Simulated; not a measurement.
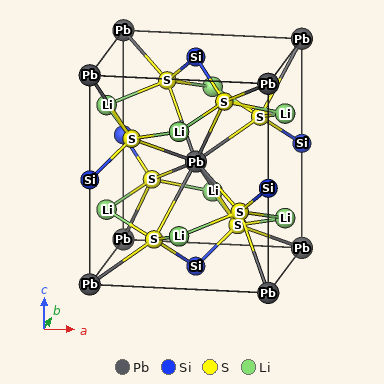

The figure gives a ball-and-stick picture of the atoms, viewed slightly off an axis. Lines trace the edges of the conventional unit cell. Cell: a = 6.46 Å, b = 6.46 Å, c = 7.68 Å, α = 90.00°, β = 90.00°, γ = 90.00°.

Provenance: a generated cell, made by putting these elements into a known structure type (the compound may or may not exist in this form); not relaxed. It was run through an electronic-structure code as a DFT input.

Give a description of the structure.

Answer. This is Li₂SiPbS₄. Space group I-42m (No. 121), lattice body-centred tetragonal. One cell contains 4 Li, 2 Si, 2 Pb, 8 S, 16 atoms in all. The coordination shell of Pb holds eight S at about 3.0 to 3.2 Å. Each Si has four S in a tetrahedral arrangement at about 2.2 Å. S bonds to two Pb, two Li and one Si (about 3.0 to 3.2 Å to Pb, 2.4 Å to Li, 2.2 Å to Si). Li is coordinated by four S at about 2.4 Å. The bonds build a three-dimensional framework.

Computational set-up: unnamed code, DFT, PAW plane waves, PBE, plane waves up to 420 eV, k-points about 0.23 Å⁻¹ apart, Gaussian smearing of 0.045 eV, no spin polarisation.

Classify it as metallic or gapped, with the value.

Answer. A semiconductor at this level, with a gap of 2.35 eV on the k-mesh.

What are the atomic charges by Bader's partition?

Answer. Li +0.87 e; Si +2.42 e; Pb +1.08 e; S -1.31 e.

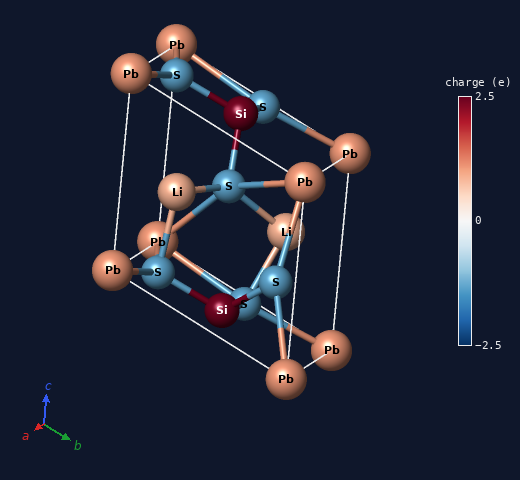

The atoms coloured by those charges. The run's cell of 8 atoms is drawn, so axes and origin can differ from the first picture.

Is this an equilibrium geometry for the method given?

Answer. No. The largest force is 0.80 eV/Å, on S. The pressure is 0.1 GPa, close to zero.

Timing: the run behind this (8 atoms in its input) needed 77 s of wall time on one thread (processor not recorded). The program was a development build.
